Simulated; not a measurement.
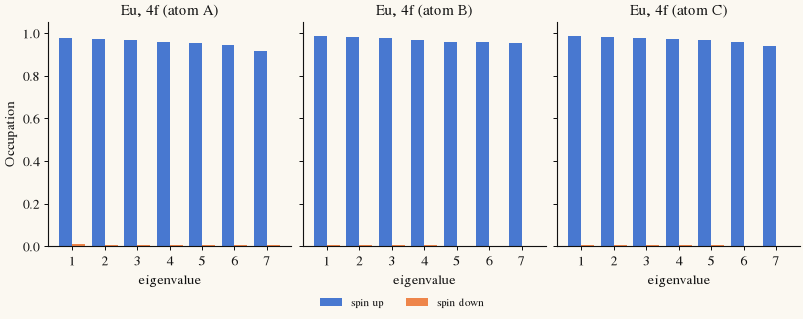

Eigenvalues of the local occupation matrix of the f shell, one panel for each unlike atom (Löwdin-orthogonalised atomic projectors).

Structure: EuFe₂As₂ (amorphous cell), 15 atoms in the cell.

DFT PBE, scalar-relativistic, plane waves, PAW, spin-polarised, 2×2×2 k mesh, 420 eV cutoff, Gaussian smearing of 0.05 eV.

**What configuration do these occupations show?**

Counting eigenvalues over 0.6 as filled, Eu (atom A) has 7 filled f states (f⁷), 7 up and 0 down; the eigenvalues sum to 6.7; Eu (atom B) has 7 filled f states (f⁷), 7 up and 0 down; the eigenvalues sum to 6.8; Eu (atom C) has 7 filled f states (f⁷), 7 up and 0 down; the eigenvalues sum to 6.8.

The run may have settled in a state above the lowest, so this need not be the ground state. The atoms aren't at rest in this cell (largest force 1.0 eV/Å), so the relaxed material can differ. Spin-orbit coupling is left out, which matters for Eu. Open shells can settle in several states, and this one need not be the lowest.

Time and hardware: the PBE single point behind this (15 atoms in its input) took 44 s of wall time on 8 threads of Arm Neoverse V2, with a peak memory of 2.4 GiB. The host was shared, so the time is rough. The program was a development build.
